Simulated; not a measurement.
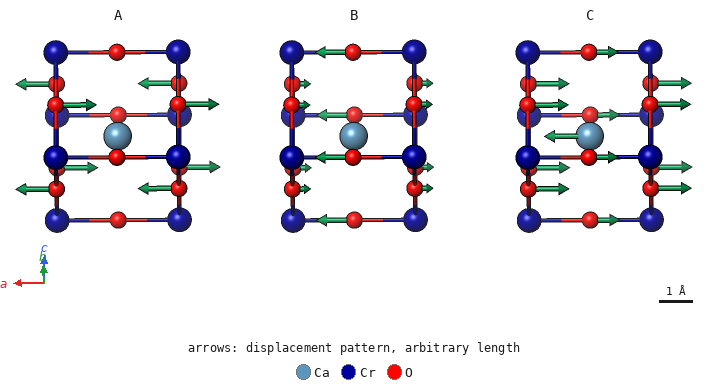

Three optical modes of solid CaCrO3 (a generated structure) at the zone centre, in no order (one member of each degenerate set). The green arrows give the relative displacements of the atoms. Style: ball-and-stick. Shown: the cell of the calculation, from a free direction. Only the shorter bonds are drawn.

The calculation used an electronic-structure code, DFT PBE, scalar-relativistic, plane waves, PAW. Settings: plane-wave cutoff 420 eV; k-point mesh 10 × 10 × 10; occupations gaussian; smearing width 0.2 eV; collinear spin.

The frequencies depend somewhat on the k-mesh and the smearing.

Rank the modes by frequency, softest first.

Answer. C (36 cm⁻¹), A (202 cm⁻¹), B (559 cm⁻¹). C, T₁u: All motion is along a; the kinetic energy is shared as Ca 51 %, O 49 %. A, T₂u: The Ca and Cr atoms stay at rest; all motion is along a; atoms of one kind move against one another, with no net shift of their sublattice. B, T₁u: The Ca atoms hardly move; all motion is along a; it stretches short Cr–O bonds (1.89 Å); the kinetic energy is shared as O 99 %, Cr 1 %. The crystal is metallic in this run.

The PBE phonon run behind this took 6.3 min of wall time on one thread of AMD EPYC 7R43 (Zen 3), with a peak memory of 1.5 GiB. Command: `dft run input.yaml --threads 1 --pin off --max-ram 2048MiB --backend cpu --events-out ev --progress --plain --runs-dir out`. The host was shared with other jobs. The program was a development build.
